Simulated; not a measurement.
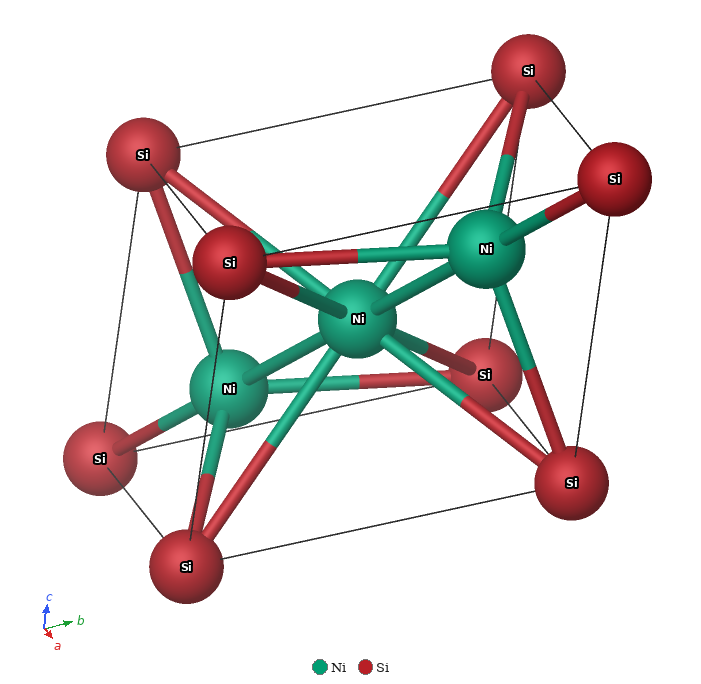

Ball-and-stick drawing of the structure, looking slightly off an axis. The outline marks the simulation cell.

```
CELL_PARAMETERS angstrom
0.00000 2.73666 2.73666
2.73666 0.00000 2.73666
2.73666 2.73666 0.00000
ATOMIC_POSITIONS crystal
Ni 0.50000 0.50000 0.50000
Ni 0.25000 0.25000 0.25000
Ni 0.75000 0.75000 0.75000
Si 0.00000 0.00000 0.00000
```

The numbers come from DFT, PAW plane waves, PBE, using plane waves up to 420 eV, the zone sampled with 11×11×11 points, Fermi-Dirac smearing of 0.1 eV, no spin polarisation (a spin-restricted run, not always the ground state). The pressure of the cell is 14 GPa.

List the Bader charges.

Answer. Si +0.48 e; Ni -0.23 to -0.01 e.

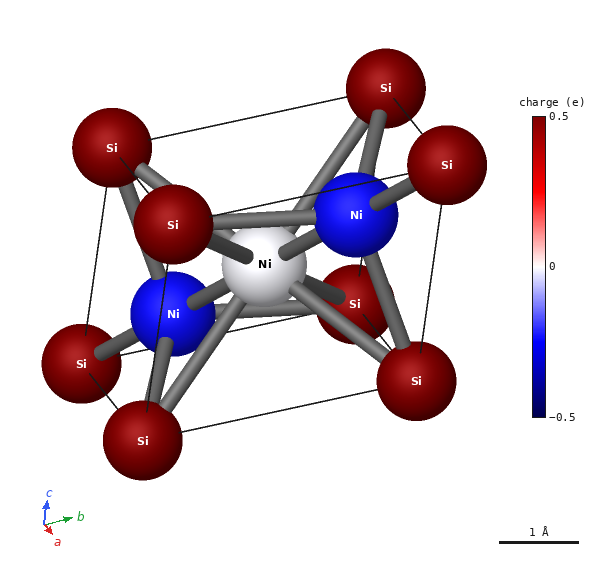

The atoms coloured by those charges.

Where the cell comes from: a generated cell, made by putting these elements into a known structure type (the compound may or may not exist in this form). No relaxation was applied. It went into a calculation with the program.

At this level of theory the cell isn't at rest (compressed, at 14 GPa), so its distances can differ from those at equilibrium, the more so the softer the solid.

Cost: the run behind this (4 atoms in its input) took 44 s (wall time) on one thread (processor not recorded). The program was a development build.
